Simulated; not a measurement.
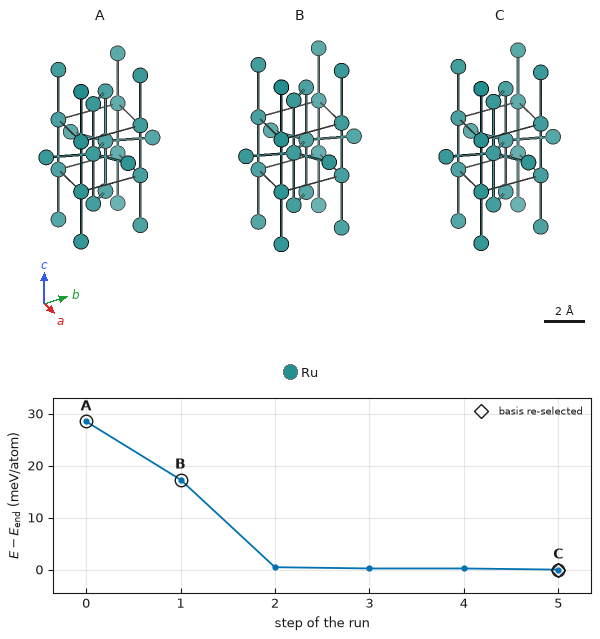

Frames of a relaxation of solid Ru (a generated structure, set up in P6/mmm), marked on the history of the run. The picture is a ball-and-stick view of the cell of the calculation, seen slightly off an axis.

Phase: omega (AlB2-type).

Computed with DFT, PBE, plane waves (420 eV) with PAW, scalar-relativistic.

Input file:
```yaml
crystal:
  lattice:
    - [4.2469224303, 0.0, 0.0]
    - [-2.1234612151, 3.6779427125, 0.0]
    - [0.0, 0.0, 2.6033634498]
  atoms:
    - { symbol: Ru, position: [0.0, 0.0, 0.0] }
    - { symbol: Ru, position: [0.3333333333, 0.6666666667, 0.5] }
    - { symbol: Ru, position: [0.6666666667, 0.3333333333, 0.5] }
hamiltonian:
  xc: pbe
  pseudopotentials:
    kind: paw
    paw:
      Ru: "pseudopotentials/Ru.paw"
basis:
  ecutwfc: 420
  fft_grid_basis: typed
kpoints:
  mp_grid: { grid: [9, 9, 12], shift: [0, 0, 0] }
magnetization:
  spin_polarized: false
scf:
  occupations: { method: fermi_dirac, width: 0.1 }
relax:
  max_steps: 60
  f_tol: 0.01
  cell: {}
```

Command:
```bash
dft run input.yaml --threads 1 --pin off --max-ram 3584MiB --backend cpu --events-out ev --progress --plain --runs-dir out
```

> Describe the path.

The atoms keep their places relative to the cell (all moves are under 0.005 Å). The drawn cell changes as follows: a = b 4.247 → 4.270 Å (+0.5 %), c 2.603 → 2.683 Å (+3.1 %); the volume changes by +4.2 %. Some distances before and after: Ru1–Ru1 2.603 → 2.683 Å, Ru1–Ru2 2.776 → 2.807 Å, Ru2–Ru3 2.452 → 2.465 Å. The space group stays P6/mmm (No. 191). Over 4 accepted moves (5 points after the start) the energy falls by 28.5 meV per atom. All forces vanish by symmetry, so only the cell relaxes. Pressure: 12.76 GPa at the start and −0.01 GPa at the end. At 1 point the geometry stayed and the basis and grid were re-selected for the new cell (energy shift of 0.2 meV per atom at most each time). The run took 40 s on 1 thread of Intel(R) Xeon(R) Platinum 8259CL CPU @ 2.50GHz (Skylake/Cascade Lake), on a shared host, peak memory 0.55 GiB. Energy changes below include the shifts from bases selected anew. From step 0 to 1: volume +8.1 %, energy −11.2 meV per atom. From step 1 to 5: volume −3.6 %, energy −17.3 meV per atom.

| step | E − E(0), meV/atom | pressure, GPa | volume, Å³/atom | note |
| --- | --- | --- | --- | --- |
| 0 | 0.00 | 12.76 | 13.555 |  |
| 1 | -11.18 | -9.64 | 14.648 |  |
| 2 | -28.02 | -1.18 | 14.178 |  |
| 3 | -28.26 | 0.07 | 14.117 |  |
| 4 | -28.26 | 0.00 | 14.121 |  |
| 5 | -28.49 | -0.01 | 14.121 | same geometry, new basis |
